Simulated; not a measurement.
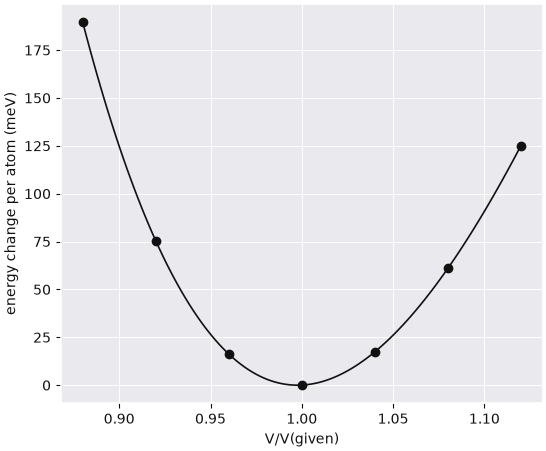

The picture above shows the energy change per atom against V/V(given) for Rh, space group Im-3m (No. 229).

Starting cell:
```yaml
crystal:
  lattice:
    - [-1.53620, 1.53620, 1.53620]
    - [1.53620, -1.53620, 1.53620]
    - [1.53620, 1.53620, -1.53620]
  atoms:
    - { symbol: Rh, position: [0.00000, 0.00000, 0.00000] }
```

Calculation: plane-wave DFT, scalar-relativistic PAW made under PBE with cores redone for the functional, no dispersion; the given relaxed cell is scaled uniformly, energy at zero smearing counts from the unscaled cell, pressure at the given Fermi-Dirac smearing is positive in compression. Level: PBE, no spin polarisation.

- wave cutoff: 420 eV
- smearing width: 0.1 eV
- k mesh: 16×16×16

V(given) is 14.50 Å³/atom.

From this curve and the settings, what does the calculation give for the pressure at the same points?

The pressure falls from 40.92 GPa at V/V(given) 0.88 to −19.50 GPa at 1.12, and changes sign near 1.00.

| V/V(given) | pressure (GPa) |
| --- | --- |
| 0.88 | 40.92 |
| 0.92 | 23.84 |
| 0.96 | 10.46 |
| 1.00 | −0.02 |
| 1.04 | −8.21 |
| 1.08 | −14.58 |
| 1.12 | −19.50 |

Run times: 7 timed runs behind this (PBE equation of state) took 1.7 to 3.8 s of wall time each (median 2.8 s), on one thread of Intel Xeon Platinum 8259CL (Skylake/Cascade Lake). Launch command: `dft run input.yaml --threads 1 --pin off --max-ram 3584MiB --backend cpu --events-out ev --progress --plain --runs-dir out`. The hosts were shared with other jobs. The program was a development build.
